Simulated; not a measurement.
**PtS₂: single-point calculation (part 2 of 2)**

Continued. System: PtS₂ (R3m, 3 atoms in the cell). Method: DFT, HSE06, plane waves, PAW, no spin polarisation; cutoff 420 eV, 4×4×4 k-mesh, Fermi–Dirac smearing of 0.02 eV. The structure was built on a prototype by a generator. The geometry comes from this level: r2scan-rvv10.

Geometry of the input (Å; fractional positions):
```
1.7391  1.0041  5.0959
-1.7391  1.0041  5.0959
0.0000  -2.0082  5.0959
Pt -0.0026  -0.0026  -0.0026
S  0.4256  0.4256  0.4256
S  0.2437  0.2437  0.2437
```

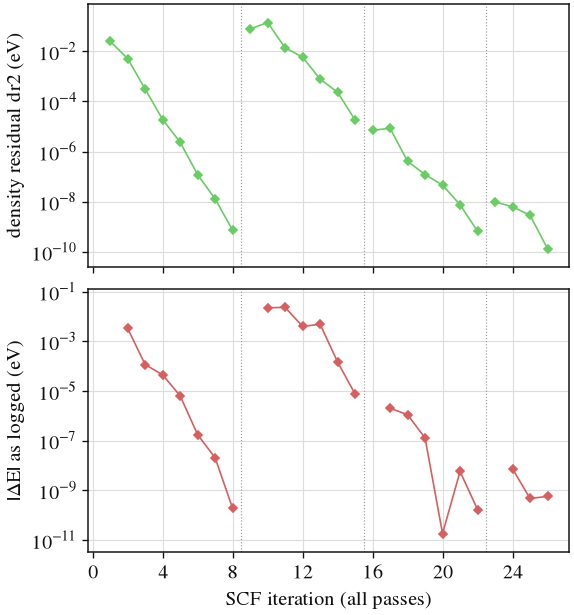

Convergence of the self-consistent field: density residual dr2 and size of the energy change against the SCF iteration. The run starts with a semilocal functional; after that each stretch between dotted lines is one SCF of the hybrid functional between two exact rebuilds of the exchange operator by the outer loop. Early passes are stopped at a loose threshold. The passes take 8, 7, 7 and 4 iterations.

```
hybrid outer 3: dexx = +7.879e-9 eV, tail = 3.24e-10 eV, Δε = 1.99e-4 eV (about 1.57e-5 eV left of the loop's levels), ΔF = 1.16e-4 eV/Å (tail 2.47e-4)
hybrid SCF converged: 3 outer / 18 inner (+8 warm-up), last move |dexx| = 7.88e-9 eV, tail = 3.24e-10 eV
Stability not checked: this state was not tested for a lower state beside it, because the functional holds exact exchange (a hybrid, or Hartree-Fock), whose exchange loop this test does not read (fock_operator; see scf.lower_state_search)
Free energy (F): -14329.413790 eV
Frozen-core exchange: fock
Harris-Foulkes:  -14329.413790 eV  (|F-HF|=9.46e-11)
Internal energy: -14329.411933 eV  (E = F + TS)
E sigma→0 (E₀):  -14329.412862 eV
Entropy (-TS):   -0.001857 eV (-0.619 meV/atom)
Fermi energy:    11.601274 eV
--- Per-component energies (eV) ---
  E_band       = -348.573905
  E_kinetic    = 847.248230
  E_local      = -2893.228182  (includes V_loc(G=0)·N_el)
  E_nonlocal   = 258.815922
  E_hartree    = 1134.694604
  E_xc         = -363.033256
  E_vxc        = -378.366941  (∫ρ·V_xc dr)
  E_exx        = -85.603662  (= α·E_x^exact, valence–valence)
  E_paw        = -10662.260009  (= ΣΔE_a)
  E_vpaw       = -281.225309  (= ΣTr[D̂ρ^β])
  E_aug_tail   = 0.000211  (compensation charges beyond the density's cutoff)
  E_ewald      = -2563.831300
  E_core_change = -2.214490  (= ΣΔE_core)
  E_smearing   = -0.001857  (= −TS)
  E_closure    = -0.000000  (closes the sum)
  Σ components = -14329.413790   (vs F -14329.413790, Δ=-1.82e-12)
--- Forces (eV/Å), atoms counted from 1 ---
  atom   1  Pt     0.00000000    -0.00000000    -0.21483741
  atom   2  S      0.00000000    -0.00000000    -0.24478949
  atom   3  S     -0.00000000     0.00000000     0.45962191
  max |Σ_I F_I| component: 4.99e-6 eV/Å
--- Stress (GPa, compression-positive) ---
       -0.647884       0.000000      -0.000000
        0.000000      -0.647884      -0.000000
        0.000000      -0.000000      -1.760796
  P = ⅓ Tr σ = -1.0189 GPa (-10.189 kbar)
--- Band table (eV; the first three rows and the last of 13) ---
  k-point 0: bands = ["-92.1882", "-45.3517", "-44.9859", "-44.9859", "-6.0603", "-2.6400", "2.6000", "4.9444", "4.9444", "6.1169", "6.1169", "7.9156", "11.4004", "11.4004", "12.1300", "12.3332", "12.3332", "15.1872", "18.6192"]
  k-point 1: bands = ["-92.1879", "-45.3487", "-44.9999", "-44.9888", "-5.3588", "-2.6827", "3.1961", "4.5051", "5.3295", "5.8587", "5.9616", "7.3894", "9.1163", "10.2424", "11.0317", "12.1310", "13.4583", "17.1380", "18.4906"]
  k-point 2: bands = ["-92.1876", "-45.3463", "-45.0139", "-44.9919", "-4.4536", "-2.7377", "3.0520", "4.1681", "4.9301", "5.7823", "6.9564", "7.5266", "8.5492", "8.9396", "9.5774", "12.4608", "13.2460", "15.9871", "17.7893"]
  k-point 12: bands = ["-92.1882", "-45.3515", "-44.9862", "-44.9862", "-5.2759", "-4.2218", "4.7748", "4.8836", "4.8836", "6.2069", "6.2069", "8.2019", "9.1989", "11.5008", "11.5008", "12.2449", "12.2449", "15.6977", "19.3286"]
```

File rho_z.tsv:
```
# z_ang	rho[e/angstrom^3]
# format = dft-planar-average/11
# lattice	1.739139231	1.004092503	5.095870368
# lattice	-1.739139231	1.004092503	5.095870368
# lattice	0.000000000	-2.008185006	5.095870368
# sites	3
# site	78	0.000000000	-0.000000000	-0.040139866
# site	16	0.000000000	0.000000000	6.506381893
# site	16	0.000000000	0.000000000	3.725498707
0.000000	1.007562e0
0.228220	1.016274e0
0.456441	9.682200e-1
0.684661	8.753070e-1
0.912882	7.606785e-1
1.141102	6.510875e-1
1.369322	5.658891e-1
1.597543	5.093203e-1
1.825763	4.707623e-1
2.053984	4.368969e-1
2.282204	4.029913e-1
2.510424	3.703605e-1
2.738645	3.405212e-1
2.966865	3.131635e-1
3.195086	2.873005e-1
3.423306	2.649681e-1
3.651526	2.526929e-1
3.879747	2.629496e-1
4.107967	3.119964e-1
4.336188	4.078141e-1
4.564408	5.416373e-1
4.792628	6.916107e-1
5.020849	8.323080e-1
5.249069	9.428074e-1
```

File v_z.tsv:
```
# z_ang	v_es[eV]	v_tot[eV]
# format = dft-planar-average/11
# xc	hse06
# density_cutoff_ev	1680
# datasets	Pt=:simpson_from_first_knot:soft:fock:shift=0	S=:simpson_from_first_knot:soft:fock:shift=0
# lattice	1.739139231	1.004092503	5.095870368
# lattice	-1.739139231	1.004092503	5.095870368
# lattice	0.000000000	-2.008185006	5.095870368
# sites	3
# site	78	0.000000000	-0.000000000	-0.040139866
# site	16	0.000000000	0.000000000	6.506381893
# site	16	0.000000000	0.000000000	3.725498707
0.000000	2.458665e0	-7.354264e0
0.228220	1.550447e0	-8.557999e0
0.456441	1.032551e0	-9.303395e0
0.684661	9.862580e-1	-9.520502e0
0.912882	1.257376e0	-9.347253e0
1.141102	1.643756e0	-8.954018e0
1.369322	2.074802e0	-8.414653e0
1.597543	2.561135e0	-7.754602e0
1.825763	3.125404e0	-6.973652e0
2.053984	3.879434e0	-5.966437e0
2.282204	4.942558e0	-4.619344e0
2.510424	6.234789e0	-2.995669e0
2.738645	7.543080e0	-1.295940e0
2.966865	8.722205e0	2.817682e-1
3.195086	9.796735e0	1.692870e0
3.423306	1.078747e1	2.942264e0
3.651526	1.147171e1	3.798932e0
3.879747	1.148659e1	3.864157e0
4.107967	1.071700e1	3.001730e0
4.336188	9.401309e0	1.464524e0
4.564408	7.852437e0	-4.016292e-1
4.792628	6.290908e0	-2.341752e0
5.020849	4.857262e0	-4.184755e0
5.249069	3.586584e0	-5.861781e0
```

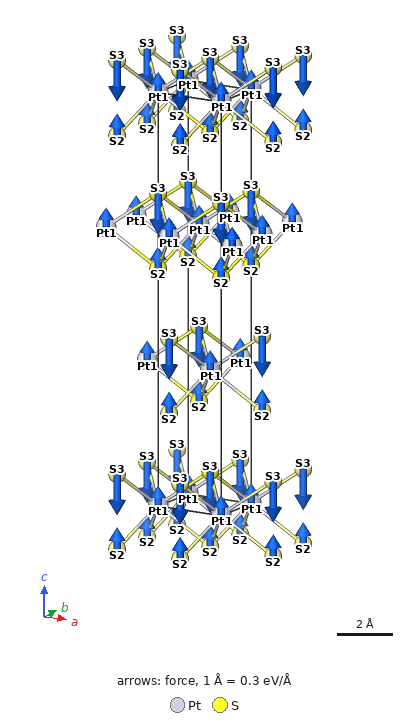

Forces on the atoms as blue arrows (ball-and-stick view of the cell 3 times as large as that of the calculation, set on its symmetry axes, seen slightly off an axis; neighbours outside the cell are drawn fainter; atoms are numbered from 1 in the order of the input). The largest act on S3 (0.46 eV/Å); S2 (0.24 eV/Å); Pt1 (0.21 eV/Å). 

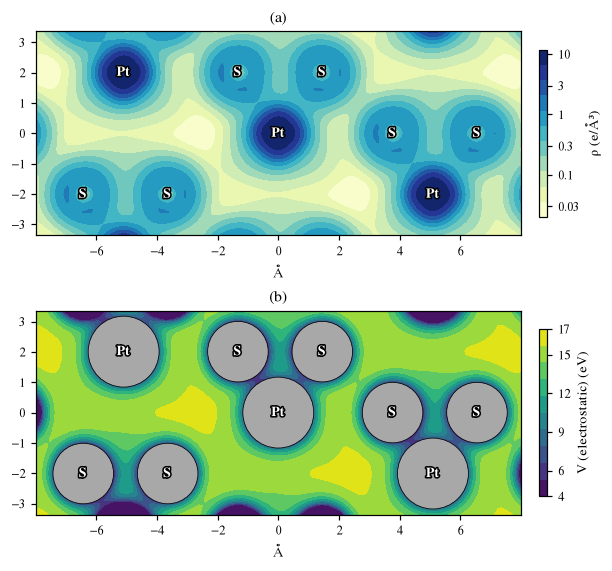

(a) valence electron density; (b) electrostatic potential energy of an electron on the (110) plane of the conventional cell. Grey discs, where drawn, cover atomic cores. The plane passes through Pt and S nuclei. Pt–S (2.41 Å): the density is about 0.65 e/Å³ at the midpoint. Pt–S (2.48 Å): the density is about 0.56 e/Å³ at the midpoint. Away from the nuclei the density in this plane falls to 0.02 e/Å³ at its lowest. Outside the cores the potential energy rises away from the atoms and is highest about 2.3 Å from the nearest atoms; outside the discs it spans about 11 eV, and its zero is arbitrary. In a PAW calculation such maps are meaningful between the atoms, not at the nuclei.

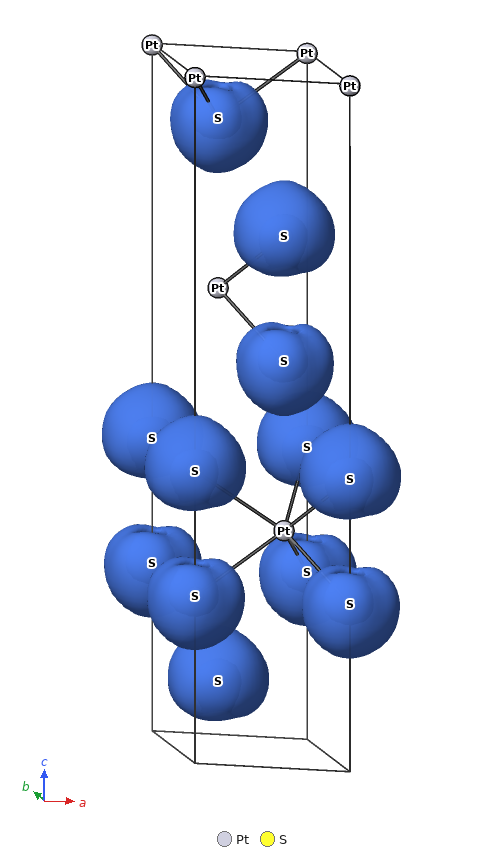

Isosurface of the electron localisation function at 0.7 (blue), seen slightly off an axis. Core shells and regions of very low density are left out. Sticks mark near contacts. The outline is the cell set on symmetry axes. Values along some short contacts: Pt–S (2.41 Å): the ELF is about 0.45 at the midpoint. Pt–S (2.48 Å): the ELF is about 0.40 at the midpoint.

Results in brief:

```json
{"quantity": "outcome", "value": "converged"}
{"quantity": "space group (tolerance 0.01 Å)", "value": "R3m (160)"}
{"quantity": "electrons treated", "value": "30"}
{"quantity": "free energy", "value": "−14329.4138 eV"}
{"quantity": "Fermi energy", "value": "11.601 eV"}
{"quantity": "band gap", "value": "none (metallic)"}
{"quantity": "pressure", "value": "−1.02 GPa"}
{"quantity": "largest force (length of the vector)", "value": "0.460 eV/Å"}
{"quantity": "wall time", "value": "16 s (CPU time 53 s)"}
{"quantity": "peak memory", "value": "0.92 GiB"}
```

Remarks:

The program warns: the exchange loop's threshold is looser than advised for the stress; the SCF threshold is looser than advised for the printed stress. Spin–orbit coupling is left out, which matters for Pt. The k-point mesh may be coarse for a cell of this size, so the results may not be converged.

Hardware: 4 threads of AMD EPYC 7R43 (Zen 3). The host was shared with other jobs. The program was a development build.
